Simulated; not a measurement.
# Al2Cu: geometry relaxation (part 3 of 3)

Al2Cu (P4/m, 6 atoms in the cell); DFT PBE, scalar-relativistic, plane waves, PAW, no spin polarisation; cutoff 420 eV, 8×8×8 k-mesh, Gaussian smearing of 0.1 eV. The structure was made by a generator, so it may or may not be a known phase.

Geometry of the input (Å; fractional positions):
```
5.2326  0.0000  0.0000
0.0000  5.2326  0.0000
0.0000  0.0000  5.4164
Al 0.1779  0.6868  0.5000
Al 0.8221  0.3132  0.5000
Al 0.3132  0.1779  0.5000
Al 0.6868  0.8221  0.5000
Cu 0.5000  0.5000  0.7888
Cu 0.5000  0.5000  0.2112
```

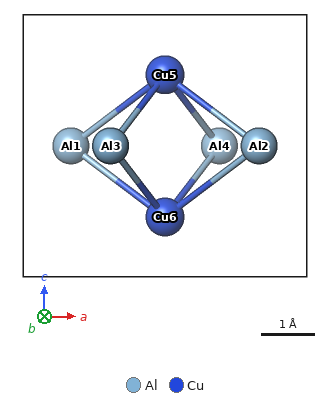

Fig. 1: The geometry at step 6 of the log (ball-and-stick view of the cell of the calculation, along the b axis; atoms are numbered from 1 in the order of the input).

**Output, continued**
```
  k-point 1: bands = ["-108.2518", "-108.2378", "-65.7180", "-65.6013", "-65.6013", "-65.5891", "-65.5891", "-65.5882", "-3.9707", "-0.0538", "-0.0097", "-0.0097", "0.4345", "1.1686", "1.4647", "1.6018", "1.7182", "1.7182", "1.7376", "1.7897", "2.3105", "2.3105", "2.5086", "3.4130", "5.5225", "5.5225", "5.8512", "6.5574", "7.0275", "7.1990", "7.1990"]
  k-point 2: bands = ["-108.2509", "-108.2387", "-65.7081", "-65.6004", "-65.6004", "-65.5982", "-65.5900", "-65.5900", "-3.8426", "0.0465", "0.0465", "0.1775", "0.5135", "1.1518", "1.2207", "1.5432", "1.6011", "1.6011", "1.7257", "1.7821", "2.4759", "2.4759", "2.4833", "2.5431", "5.6249", "5.6249", "6.3878", "6.5914", "6.5914", "6.6614", "7.1014"]
  k-point 89: bands = ["-108.2494", "-108.2402", "-65.6897", "-65.6167", "-65.5987", "-65.5987", "-65.5917", "-65.5917", "-1.8532", "-1.3711", "-1.3711", "-0.6187", "1.1901", "1.3763", "1.4283", "1.4283", "1.4864", "1.5757", "1.6537", "1.6657", "1.7563", "1.8653", "1.8653", "3.8314", "3.8314", "5.1771", "7.7753", "7.7753", "7.9615", "8.5320", "8.5320"]
--- Relaxed structure (10 steps of the walk, 10 accepted, 1 SCFs on fresh bases) ---
  F+E_penalty+E_count = -15397.06384672 eV   max|allowed force component| = 1.688e-3 eV/Å   (the final SCF, on the basis selected at the relaxed cell)
  cell:  # Å, volume = 143.8979 Å³
    - [5.477146149147418, 5.8105782427733926e-33, -2.4155317143925994e-33]
    - [8.864484565540303e-33, 5.477146149147418, -5.794963028088704e-33]
    - [8.49830502461285e-34, -5.998560640442448e-33, 4.796734863280155]
  atoms:
    - { symbol: Al, position: [0.16396997098982805, 0.6934623196708799, 0.5000000000000001] }
    - { symbol: Al, position: [0.8360300290101722, 0.30653768032911993, 0.5000000000000001] }
    - { symbol: Al, position: [0.30653768032911993, 0.16396997098982805, 0.5000000000000001] }
    - { symbol: Al, position: [0.6934623196708799, 0.8360300290101722, 0.5000000000000001] }
    - { symbol: Cu, position: [0.5, 0.5, 0.7639389032037762] }
    - { symbol: Cu, position: [0.5, 0.5, 0.23606109679622367] }
```

**Trajectory as extended XYZ (Å, eV, eV/Å), 11 frames, from step=1 to step=11**
```
6
Lattice="5.2326 0.0000 0.0000 0.0000 5.2326 0.0000 0.0000 0.0000 5.4164" Properties=species:S:1:pos:R:3:forces:R:3 step=1 energy=-15396.99806 pressure_GPa=0.56
Al    0.9308    3.5940    2.7082   -0.0692   0.0787   0.0000
Al    4.3018    1.6386    2.7082    0.0692  -0.0787   0.0000
Al    1.6386    0.9308    2.7082   -0.0787  -0.0692   0.0000
Al    3.5940    4.3018    2.7082    0.0787   0.0692   0.0000
Cu    2.6163    2.6163    4.2723    0.0000   0.0000  -0.2204
Cu    2.6163    2.6163    1.1441    0.0000   0.0000   0.2204
6
Lattice="5.2744 0.0000 0.0000 0.0000 5.2744 0.0000 0.0000 0.0000 5.3597" Properties=species:S:1:pos:R:3:forces:R:3 step=2 energy=-15397.02108 pressure_GPa=0.04
Al    0.9292    3.6301    2.6798   -0.0098   0.0187   0.0000
Al    4.3452    1.6443    2.6798    0.0098  -0.0187   0.0000
Al    1.6443    0.9292    2.6798   -0.0187  -0.0098   0.0000
Al    3.6301    4.3452    2.6798    0.0187   0.0098   0.0000
Cu    2.6372    2.6372    4.2108    0.0000   0.0000  -0.1687
Cu    2.6372    2.6372    1.1488    0.0000   0.0000   0.1687
6
Lattice="5.3410 0.0000 0.0000 0.0000 5.3410 0.0000 0.0000 0.0000 5.2131" Properties=species:S:1:pos:R:3:forces:R:3 step=3 energy=-15397.04141 pressure_GPa=-0.34
Al    0.9187    3.6843    2.6066    0.0676  -0.0245   0.0000
Al    4.4223    1.6567    2.6066   -0.0676   0.0245   0.0000
Al    1.6567    0.9187    2.6066    0.0245   0.0676   0.0000
Al    3.6843    4.4223    2.6066   -0.0245  -0.0676   0.0000
Cu    2.6705    2.6705    4.0616    0.0000   0.0000  -0.0601
Cu    2.6705    2.6705    1.1515    0.0000   0.0000   0.0601
6
Lattice="5.3426 0.0000 0.0000 0.0000 5.3426 0.0000 0.0000 0.0000 5.1146" Properties=species:S:1:pos:R:3:forces:R:3 step=4 energy=-15397.04594 pressure_GPa=0.33
Al    0.9222    3.6875    2.5573   -0.0509   0.0311   0.0000
Al    4.4204    1.6550    2.5573    0.0509  -0.0311   0.0000
Al    1.6550    0.9222    2.5573   -0.0311  -0.0509   0.0000
Al    3.6875    4.4204    2.5573    0.0311   0.0509   0.0000
Cu    2.6713    2.6713    3.9754    0.0000   0.0000  -0.0220
Cu    2.6713    2.6713    1.1392    0.0000   0.0000   0.0220
6
Lattice="5.3722 0.0000 0.0000 0.0000 5.3722 0.0000 0.0000 0.0000 5.0759" Properties=species:S:1:pos:R:3:forces:R:3 step=5 energy=-15397.04915 pressure_GPa=0.01
Al    0.9181    3.7114    2.5380   -0.0186   0.0117   0.0000
Al    4.4541    1.6608    2.5380    0.0186  -0.0117   0.0000
Al    1.6608    0.9181    2.5380   -0.0117  -0.0186   0.0000
Al    3.7114    4.4541    2.5380    0.0117   0.0186   0.0000
Cu    2.6861    2.6861    3.9327    0.0000   0.0000  -0.0054
Cu    2.6861    2.6861    1.1433    0.0000   0.0000   0.0054
6
Lattice="5.4025 0.0000 0.0000 0.0000 5.4025 0.0000 0.0000 0.0000 4.9897" Properties=species:S:1:pos:R:3:forces:R:3 step=6 energy=-15397.05321 pressure_GPa=-0.03
Al    0.9086    3.7383    2.4948    0.0058  -0.0078   0.0000
Al    4.4939    1.6642    2.4948   -0.0058   0.0078   0.0000
Al    1.6642    0.9086    2.4948    0.0078   0.0058   0.0000
Al    3.7383    4.4939    2.4948   -0.0078  -0.0058   0.0000
Cu    2.7012    2.7012    3.8493    0.0000   0.0000  -0.0452
Cu    2.7012    2.7012    1.1403    0.0000   0.0000   0.0452
6
Lattice="5.4710 0.0000 0.0000 0.0000 5.4710 0.0000 0.0000 0.0000 4.8083" Properties=species:S:1:pos:R:3:forces:R:3 step=7 energy=-15397.06277 pressure_GPa=-0.00
Al    0.8954    3.7932    2.4042    0.0203  -0.0085   0.0000
Al    4.5756    1.6778    2.4042   -0.0203   0.0085   0.0000
Al    1.6778    0.8954    2.4042    0.0085   0.0203   0.0000
Al    3.7932    4.5756    2.4042   -0.0085  -0.0203   0.0000
Cu    2.7355    2.7355    3.6757    0.0000   0.0000  -0.0241
Cu    2.7355    2.7355    1.1326    0.0000   0.0000   0.0241
6
Lattice="5.4818 0.0000 0.0000 0.0000 5.4818 0.0000 0.0000 0.0000 4.7877" Properties=species:S:1:pos:R:3:forces:R:3 step=8 energy=-15397.06289 pressure_GPa=-0.01
Al    0.8982    3.8013    2.3939   -0.0056   0.0064   0.0000
Al    4.5837    1.6806    2.3939    0.0056  -0.0064   0.0000
Al    1.6806    0.8982    2.3939   -0.0064  -0.0056   0.0000
Al    3.8013    4.5837    2.3939    0.0064   0.0056   0.0000
Cu    2.7409    2.7409    3.6550    0.0000   0.0000   0.0251
Cu    2.7409    2.7409    1.1328    0.0000   0.0000  -0.0251
6
Lattice="5.4766 0.0000 0.0000 0.0000 5.4766 0.0000 0.0000 0.0000 4.7954" Properties=species:S:1:pos:R:3:forces:R:3 step=9 energy=-15397.06295 pressure_GPa=0.02
Al    0.8983    3.7987    2.3977    0.0014  -0.0060   0.0000
Al    4.5783    1.6779    2.3977   -0.0014   0.0060   0.0000
Al    1.6779    0.8983    2.3977    0.0060   0.0014   0.0000
Al    3.7987    4.5783    2.3977   -0.0060  -0.0014   0.0000
Cu    2.7383    2.7383    3.6639    0.0000   0.0000  -0.0125
Cu    2.7383    2.7383    1.1315    0.0000   0.0000   0.0125
6
Lattice="5.4771 0.0000 0.0000 0.0000 5.4771 0.0000 0.0000 0.0000 4.7967" Properties=species:S:1:pos:R:3:forces:R:3 step=10 energy=-15397.06295 pressure_GPa=-0.00
Al    0.8981    3.7982    2.3984   -0.0001  -0.0001   0.0000
Al    4.5791    1.6790    2.3984    0.0001   0.0001   0.0000
Al    1.6790    0.8981    2.3984    0.0001  -0.0001   0.0000
Al    3.7982    4.5791    2.3984   -0.0001   0.0001   0.0000
Cu    2.7386    2.7386    3.6644    0.0000   0.0000  -0.0001
Cu    2.7386    2.7386    1.1323    0.0000   0.0000   0.0001
6
Lattice="5.4771 0.0000 0.0000 0.0000 5.4771 0.0000 0.0000 0.0000 4.7967" Properties=species:S:1:pos:R:3:forces:R:3 step=11 energy=-15397.06385 pressure_GPa=0.02
Al    0.8981    3.7982    2.3984    0.0017  -0.0008   0.0000
Al    4.5791    1.6790    2.3984   -0.0017   0.0008   0.0000
Al    1.6790    0.8981    2.3984    0.0008   0.0017   0.0000
Al    3.7982    4.5791    2.3984   -0.0008  -0.0017   0.0000
Cu    2.7386    2.7386    3.6644    0.0000   0.0000   0.0014
Cu    2.7386    2.7386    1.1323    0.0000   0.0000  -0.0014
```

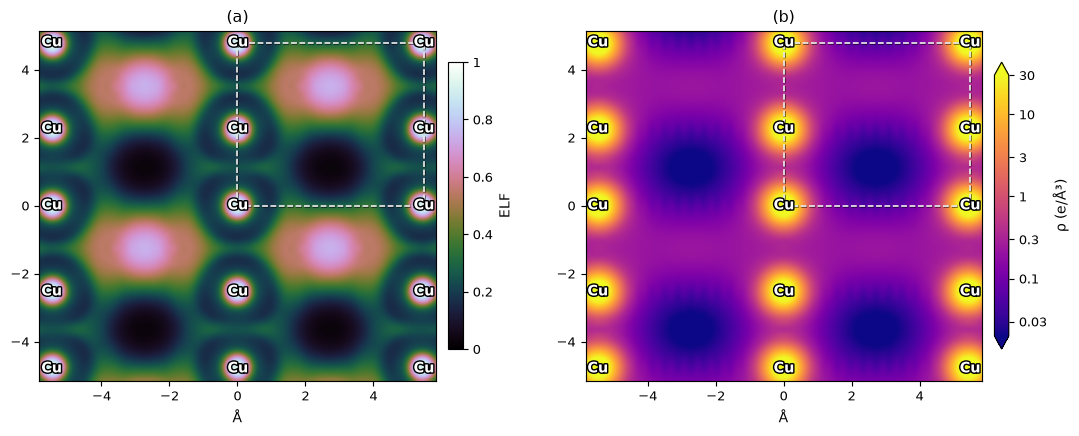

Fig. 2: (a) electron localisation function; (b) valence electron density on the (010) plane of the conventional cell. Cu–Cu (2.26 Å): the density is about 0.38 e/Å³ at the midpoint; the ELF is about 0.25 at the midpoint; no shared electron pair. Cu–Cu (2.53 Å): the density is about 0.34 e/Å³ at the midpoint; the ELF is about 0.25 at the midpoint (no localised pair between them). Away from the nuclei the density in this plane falls to 0.01 e/Å³ at its lowest. The strong features right at Cu lie inside the PAW spheres (semicore, d or f shells) and say nothing about bonding. The fields are those of the smooth PAW valence density.

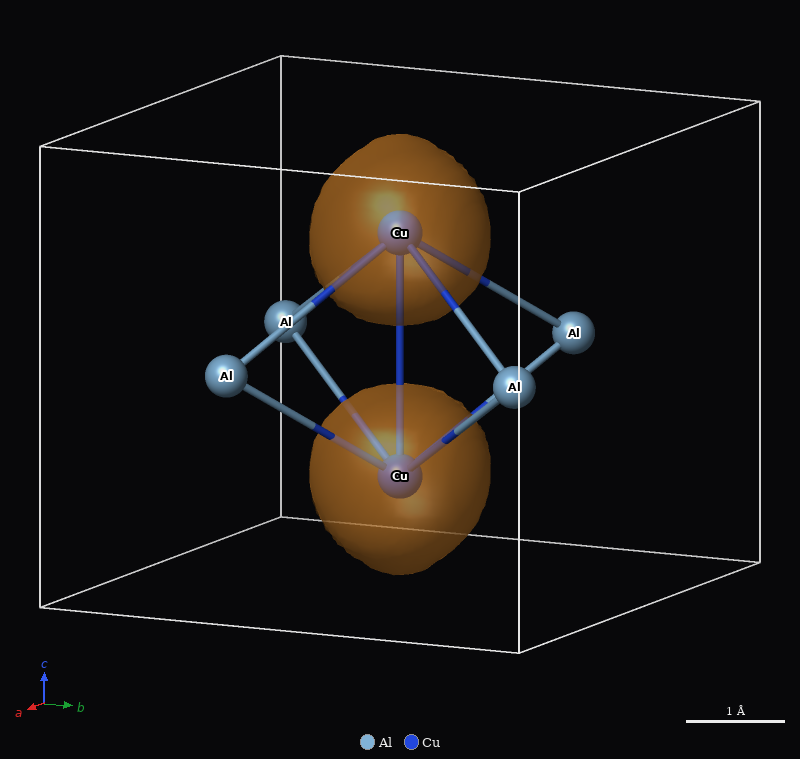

Fig. 3: Isosurface of the valence electron density at 0.5 e/Å³ (orange), seen at an oblique angle. Sticks mark near contacts. The outline is the cell set on symmetry axes. At this value the density breaks into separate islands; it holds about 65 % of the electrons treated as valence (semicore included). It is pinched off along the Cu–Cu (2.26 Å), Al–Cu (2.47 Å), Al–Al (2.69 Å) and Cu–Cu (2.53 Å) contacts. On the grid the lowest density along these lines, outside the cores, is 0.38 e/Å³ (Cu–Cu, 2.26 Å), 0.26 e/Å³ (Al–Cu, 2.47 Å), 0.25 e/Å³ (Al–Al, 2.69 Å) and 0.33 e/Å³ (Cu–Cu, 2.53 Å).

**Key numbers**

```json
{"quantity": "outcome", "value": "converged"}
{"quantity": "space group (tolerance 0.01 Å)", "value": "P4/m (83)"}
{"quantity": "electrons treated", "value": "50"}
{"quantity": "free energy", "value": "−15397.0638 eV"}
{"quantity": "Fermi energy", "value": "4.849 eV"}
{"quantity": "gap on the k-point mesh", "value": "none (metallic)"}
{"quantity": "pressure", "value": "0.02 GPa"}
{"quantity": "final volume", "value": "143.90 Å³"}
{"quantity": "largest force (length of the vector) at the end", "value": "0.002 eV/Å"}
{"quantity": "final cell", "value": "a = 5.477 Å, b = 5.477 Å, c = 4.797 Å, α = 90.00°, β = 90.00°, γ = 90.00°"}
{"quantity": "wall time", "value": "4 min"}
{"quantity": "peak memory", "value": "0.62 GiB"}
```

Hardware: one thread of Intel Xeon Platinum 8488C (Sapphire Rapids). The host was shared, and the program was a development build.
